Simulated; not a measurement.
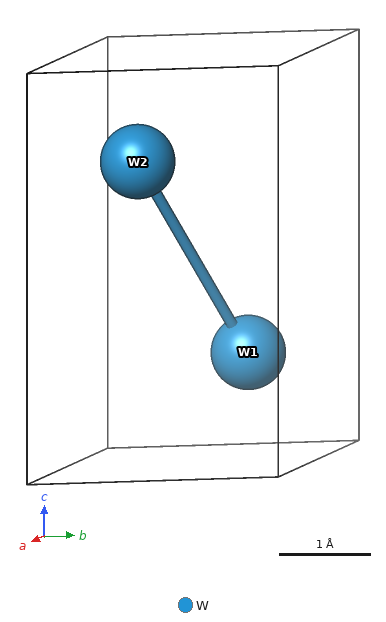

Fig. 1: The structure as given in the input (ball-and-stick view of the cell of the calculation, seen slightly off an axis; atoms are numbered from 1 in the order of the input). An atom can appear more than once, as a periodic image. Near neighbours in the periodic cell (some may lie outside the picture): W has 12 W at 2.83 to 2.84 Å.

## What a change does: geometry relaxation on W

System: W (P6₃/mmc, 2 atoms in the cell).
Method of the first run: DFT, PBE, dispersion d3bj, plane waves, PAW, no spin polarisation.

The structure was built on a prototype by a generator; it need not be a known phase. Text and figures count atoms from 1; the logs count them from 0 in places.

The input, the first run:
```yaml
crystal:
  lattice:
    - [2.844510009, 0.0, 0.0]
    - [-1.4222550045, 2.4634179291, 0.0]
    - [0.0, 0.0, 4.6081062146]
  atoms:
    - { symbol: W, position: [0.3333333333, 0.6666666667, 0.25] }
    - { symbol: W, position: [0.6666666667, 0.3333333333, 0.75] }
kpoints:
  mp_grid: { grid: [18, 18, 10] }
scf:
  occupations: { method: fermi_dirac, width: 0.05 }
hamiltonian:
  xc: pbe
  pseudopotentials: { kind: paw }
  dispersion: d3bj
output:
  forces: true
  stress: true
relax:
  f_tol: 0.005
  max_steps: 40
  cell: {}
```

Launched with:
```bash
dft run input.yaml --threads 1 --pin off --max-ram 3584MiB --backend cpu --events-out ev --progress --plain --runs-dir out
```

Hardware: 1 thread of Intel Xeon (Sapphire Rapids), 192 GiB of memory available, shared host.

Output, shortened to warnings, some set-up lines, iterations and results (the first run):
```
Basis set: ecut = 420 eV, 615 PW (Γ), exchange–correlation on 40×40×64 points (8 copies of the dense FFT grid, shifted against one another)
Symmetry: 24 space group operations
k-points: 222 of 3240
Initial density: superposition of atomic densities (neutral atoms: chi_scale 0, normalization atom), corrected by the library's trained network
[...]
SCF iter   1: F=—  HF=-20769.867545 eV  |F-HF|=—  |Δ(HF+E_count)|=         —  Δρ=8.24e-3  dr2=2.02e-2  ethr=1.77e-3  ⟨swp⟩=5.4  Hψ=17125  notcnv=0
SCF iter   2: F=—  HF=-20769.864357 eV  |F-HF|=—  |Δ(HF+E_count)|=   3.19e-3  Δρ=5.29e-3  dr2=8.67e-3  ethr=7.21e-5  ⟨swp⟩=1.0  Hψ=5779  notcnv=0
SCF iter   3: F=—  HF=-20769.861755 eV  |F-HF|=—  |Δ(HF+E_count)|=   2.60e-3  Δρ=2.89e-4  dr2=1.37e-5  ethr=3.10e-5  ⟨swp⟩=2.0  Hψ=6199  notcnv=0
SCF iter   4: F=—  HF=-20769.861735 eV  |F-HF|=—  |Δ(HF+E_count)|=   2.00e-5  Δρ=7.76e-5  dr2=1.51e-6  ethr=4.91e-8  ⟨swp⟩=2.0  Hψ=7121  notcnv=0
SCF iter   5: F=-20769.861734 eV  HF=-20769.861734 eV  |F-HF|=9.63e-9  |Δ(HF+E_count)|=   2.57e-7  Δρ=1.52e-5  dr2=3.35e-8  ethr=5.39e-9  ⟨swp⟩=3.0  Hψ=7077  notcnv=0
[... 49 lines ...]
SCF iter   6: F=-20770.000078 eV  HF=-20770.000078 eV  |F-HF|=3.64e-12  |Δ(HF+E_count)|=  1.09e-11  Δρ=7.12e-9  dr2=1.31e-14  ethr=1.00e-12  ⟨swp⟩=1.0  Hψ=3996  notcnv=0
SCF iter   7: F=-20770.000078 eV  HF=-20770.000078 eV  |F-HF|=7.28e-12  |Δ(HF+E_count)|=    0.00e0  Δρ=1.06e-9  dr2=1.33e-16  ethr=1.00e-12  ⟨swp⟩=1.0  Hψ=3996  notcnv=0
SCF iter   8: F=-20770.000078 eV  HF=-20770.000078 eV  |F-HF|=7.28e-12  |Δ(HF+E_count)|=    0.00e0  Δρ=2.15e-10  dr2=6.34e-18  ethr=1.00e-12  ⟨swp⟩=2.8  Hψ=10821  notcnv=0
SCF 7 converged in 8 iterations: F = -20770.000078 eV  dr2 = 6.34e-18
relax step   7: F+E_penalty+E_count = -20770.00007773 eV  Δ(F+E_penalty+E_count) = -1.091e-4 eV  max|allowed force component| = 3.701e-17 eV/Å  Δτ_max = 0.0000 Å  P = -0.012 …
basis re-selected at this cell: Δ(F+E_penalty+E_count) = -1.091e-4 eV, ΔP = -0.001 GPa vs the last step (what re-selecting the basis moved, of the pressure what is left beyond the Pulay correction that the steps carried, after the strain that the cell walked since its last selection, with what the …
SCF converged after 8 iterations
Free energy (F): -20770.000078 eV
Harris-Foulkes:  -20770.000078 eV  (|F-HF|=7.28e-12)
Internal energy: -20769.982022 eV  (E = F + TS)
E sigma→0 (E₀):  -20769.991050 eV
Entropy (-TS):   -0.018056 eV (-9.028 meV/atom)
Fermi energy:    21.807135 eV
--- Per-component energies (eV) ---
  E_band       = -172.223216
  E_kinetic    = 900.538874
  E_local      = -1231.800987  (includes V_loc(G=0)·N_el)
  E_nonlocal   = 1.777117
  E_hartree    = 442.308711
  E_xc         = -533.700006
  E_vxc        = -477.374575  (∫ρ·V_xc dr)
  E_paw        = -17125.079010  (= ΣΔE_a)
  E_vpaw       = -249.980950  (= ΣTr[D̂ρ^β])
  E_aug_tail   = -0.000119  (compensation charges beyond the density's cutoff)
  E_ewald      = -3222.660802
  E_disp       = -1.365801  (pairwise vdW)
  E_smearing   = -0.018056  (= −TS)
  E_closure    = -0.000000  (closes the sum)
  Σ components = -20770.000078   (vs F -20770.000078, Δ=0.00e0)
--- Forces (eV/Å), atoms counted from 1 ---
  atom   1  W      0.00000000     0.00000000     0.00000000
  atom   2  W      0.00000000    -0.00000000     0.00000000
  max |Σ_I F_I| component: 2.78e-17 eV/Å
--- Stress (GPa, compression-positive) ---
       -0.000147       0.000000       0.000000
       -0.000000      -0.000147       0.000000
        0.000000       0.000000      -0.034435
  P = ⅓ Tr σ = -0.0116 GPa (-0.116 kbar)
--- Relaxed structure (6 steps of the walk, 5 accepted, 1 SCFs on fresh bases) ---
  F+E_penalty+E_count = -20770.00007773 eV   max|allowed force component| = 3.701e-17 eV/Å   (the final SCF, on the basis selected at the relaxed cell)
  cell:  # Å, volume = 32.2626 Å³
    - [2.7577019449470614, 0.0, 0.0]
    - [-1.3788509724735307, 2.3882399403899104, 0.0]
    - [0.0, 0.0, 4.898630758755315]
  atoms:
[...]
```

The second run used a changed input.

The two runs side by side:

```tsv
quantity	the first run	the second run
outcome	converged	converged
free energy per atom (eV)	−10385.0000	−10384.3256
energy per atom, smearing taken to zero (eV)	−10384.9955	−10384.3211
pressure (GPa)	−0.01	0.00
volume per atom (Å³)	16.13	16.53
largest force (eV/Å)	0.000	0.000
SCF iterations	45	45
irreducible k-points	222	222
wall time (shared host)	39 s	40 s
```

What was changed in the input?

The change (lines with − go, lines with + come):
```diff
-  dispersion: d3bj
```

The total energies belong to different models, so their difference says nothing on which is more stable or more accurate. The volume per atom goes from 16.13 to 16.53 Å³. The number of SCF iterations is the same.

Output, shortened to warnings, some set-up lines, iterations and results (the second run):
```
Basis set: ecut = 420 eV, 615 PW (Γ), exchange–correlation on 40×40×64 points (8 copies of the dense FFT grid, shifted against one another)
Symmetry: 24 space group operations
k-points: 222 of 3240
Initial density: superposition of atomic densities (neutral atoms: chi_scale 0, normalization atom), corrected by the library's trained network
[...]
SCF iter   1: F=—  HF=-20768.502585 eV  |F-HF|=—  |Δ(HF+E_count)|=         —  Δρ=8.24e-3  dr2=2.02e-2  ethr=1.77e-3  ⟨swp⟩=5.4  Hψ=17125  notcnv=0
SCF iter   2: F=—  HF=-20768.499397 eV  |F-HF|=—  |Δ(HF+E_count)|=   3.19e-3  Δρ=5.29e-3  dr2=8.67e-3  ethr=7.21e-5  ⟨swp⟩=1.0  Hψ=5779  notcnv=0
SCF iter   3: F=—  HF=-20768.496795 eV  |F-HF|=—  |Δ(HF+E_count)|=   2.60e-3  Δρ=2.89e-4  dr2=1.37e-5  ethr=3.10e-5  ⟨swp⟩=2.0  Hψ=6199  notcnv=0
SCF iter   4: F=—  HF=-20768.496775 eV  |F-HF|=—  |Δ(HF+E_count)|=   2.00e-5  Δρ=7.76e-5  dr2=1.51e-6  ethr=4.91e-8  ⟨swp⟩=2.0  Hψ=7121  notcnv=0
SCF iter   5: F=-20768.496775 eV  HF=-20768.496775 eV  |F-HF|=9.63e-9  |Δ(HF+E_count)|=   2.57e-7  Δρ=1.52e-5  dr2=3.35e-8  ethr=5.39e-9  ⟨swp⟩=3.0  Hψ=7077  notcnv=0
[... 49 lines ...]
SCF iter   7: F=-20768.651121 eV  HF=-20768.651121 eV  |F-HF|=3.64e-12  |Δ(HF+E_count)|=  1.82e-11  Δρ=2.37e-9  dr2=1.31e-15  ethr=1.00e-12  ⟨swp⟩=1.0  Hψ=3996  notcnv=0
SCF iter   8: F=-20768.651121 eV  HF=-20768.651121 eV  |F-HF|=3.64e-12  |Δ(HF+E_count)|=    0.00e0  Δρ=4.01e-10  dr2=3.01e-17  ethr=1.00e-12  ⟨swp⟩=1.0  Hψ=3996  notcnv=0
SCF iter   9: F=-20768.651121 eV  HF=-20768.651121 eV  |F-HF|=1.82e-11  |Δ(HF+E_count)|=  2.18e-11  Δρ=7.59e-11  dr2=1.43e-18  ethr=1.00e-12  ⟨swp⟩=2.2  Hψ=10148  notcnv=0
SCF 7 converged in 9 iterations: F = -20768.651121 eV  dr2 = 1.43e-18
relax step   7: F+E_penalty+E_count = -20768.65112147 eV  Δ(F+E_penalty+E_count) = -4.398e-4 eV  max|allowed force component| = 3.238e-17 eV/Å  Δτ_max = 0.0000 Å  P = -0.002 …
basis re-selected at this cell: Δ(F+E_penalty+E_count) = -4.398e-4 eV, ΔP = -0.000 GPa vs the last step (what re-selecting the basis moved, of the pressure what is left beyond the Pulay correction that the steps carried, after the strain that the cell walked since its last selection, with what the …
SCF converged after 9 iterations
Free energy (F): -20768.651121 eV
Harris-Foulkes:  -20768.651121 eV  (|F-HF|=1.82e-11)
Internal energy: -20768.633082 eV  (E = F + TS)
E sigma→0 (E₀):  -20768.642102 eV
Entropy (-TS):   -0.018039 eV (-9.020 meV/atom)
Fermi energy:    21.211033 eV
--- Per-component energies (eV) ---
  E_band       = -188.754120
  E_kinetic    = 898.154737
  E_local      = -1265.813439  (includes V_loc(G=0)·N_el)
  E_nonlocal   = 1.515186
  E_hartree    = 451.714241
  E_xc         = -532.883746
  E_vxc        = -476.288742  (∫ρ·V_xc dr)
  E_paw        = -17124.865090  (= ΣΔE_a)
  E_vpaw       = -249.750224  (= ΣTr[D̂ρ^β])
  E_aug_tail   = -0.000118  (compensation charges beyond the density's cutoff)
  E_ewald      = -3196.454852
  E_smearing   = -0.018039  (= −TS)
  E_closure    = 0.000000  (closes the sum)
  Σ components = -20768.651121   (vs F -20768.651121, Δ=0.00e0)
--- Forces (eV/Å), atoms counted from 1 ---
  atom   1  W      0.00000000     0.00000000     0.00000000
  atom   2  W      0.00000000    -0.00000000     0.00000000
  max |Σ_I F_I| component: 2.78e-17 eV/Å
--- Stress (GPa, compression-positive) ---
       -0.010188      -0.000000       0.000000
        0.000000      -0.010188       0.000000
        0.000000       0.000000       0.013857
  P = ⅓ Tr σ = -0.0022 GPa (-0.022 kbar)
--- Relaxed structure (6 steps of the walk, 6 accepted, 1 SCFs on fresh bases) ---
  F+E_penalty+E_count = -20768.65112147 eV   max|allowed force component| = 3.238e-17 eV/Å   (the final SCF, on the basis selected at the relaxed cell)
  cell:  # Å, volume = 33.0523 Å³
    - [2.776488299199085, 0.0, 0.0]
    - [-1.3882441495995426, 2.4045094004166567, 0.0]
    - [0.0, 0.0, 4.950841219098921]
  atoms:
    - { symbol: W, position: [0.3333333333333333, 0.6666666666666666, 0.25] }
[...]
```

For both runs: Spin–orbit coupling is left out, which matters for W.
